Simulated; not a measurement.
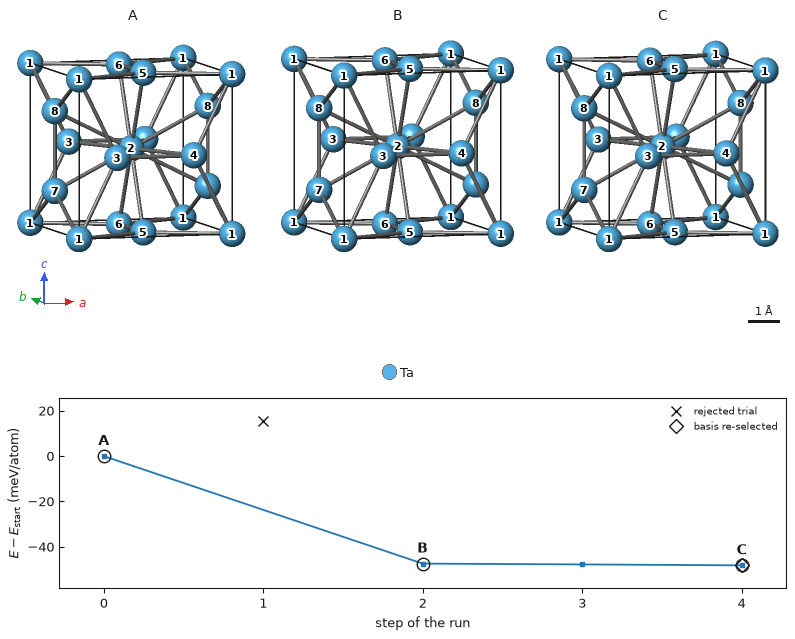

Frames of a relaxation of a crystal of Ta (a generated structure, set up in Pm-3n), marked on the history of the run. A ball-and-stick model of the cell of the calculation, seen slightly off an axis.

Phase: A15.

Computed with an electronic-structure code, DFT, BLYP, plane waves (420 eV) with PAW, scalar-relativistic.

The input:
```yaml
crystal:
  lattice:
    - [5.2476303976, 0.0, 0.0]
    - [0.0, 5.2476303976, 0.0]
    - [0.0, 0.0, 5.2476303976]
  atoms:
    - { symbol: Ta, position: [0.0, 0.0, 0.0] }
    - { symbol: Ta, position: [0.5, 0.5, 0.5] }
    - { symbol: Ta, position: [0.25, 0.0, 0.5] }
    - { symbol: Ta, position: [0.75, 0.0, 0.5] }
    - { symbol: Ta, position: [0.5, 0.25, 0.0] }
    - { symbol: Ta, position: [0.5, 0.75, 0.0] }
    - { symbol: Ta, position: [0.0, 0.5, 0.25] }
    - { symbol: Ta, position: [0.0, 0.5, 0.75] }
hamiltonian:
  xc: blyp
  pseudopotentials:
    kind: paw
    paw:
      Ta: "pseudopotentials/Ta.paw"
basis:
  ecutwfc: 420
  fft_grid_basis: typed
kpoints:
  mp_grid: { grid: [5, 5, 5], shift: [0, 0, 0] }
magnetization:
  spin_polarized: false
scf:
  occupations: { method: fermi_dirac, width: 0.1 }
relax:
  max_steps: 60
  f_tol: 0.01
  cell: {}
```

Command:
```bash
dft run input.yaml --threads 4 --pin off --max-ram 8192MiB --backend cpu --events-out ev --progress --plain --runs-dir out
```

> Describe the path.

The atoms keep their places relative to the cell (all moves are under 0.005 Å). The drawn cell changes as follows: a = b = c 5.248 → 5.362 Å (+2.2 %); the volume changes by +6.7 %. Some distances before and after: Ta3–Ta5 3.214 → 3.284 Å, Ta1–Ta3 2.934 → 2.998 Å, Ta3–Ta4 2.624 → 2.681 Å. The space group stays Pm-3n (No. 223). The energy falls by 48.2 meV per atom in 2 accepted moves (4 points after the start). All forces vanish by symmetry, so only the cell relaxes. The pressure goes from 13.38 to 0.03 GPa. The line search rejected the trial step at point 1 of the run, counted from 0. The SCF was repeated once at an unchanged geometry on a basis and grid sized afresh for the cell, which shifted the energy by 0.4 meV per atom at most. Cost: 7.8 s on 4 threads of Arm Neoverse V1, with other jobs on the host, peak memory 0.54 GiB. Energy changes below include the shifts from bases selected anew. From step 0 to 2: volume +7.3 %, energy −47.4 meV per atom. From step 2 to 4: volume −0.5 %, energy −0.8 meV per atom.
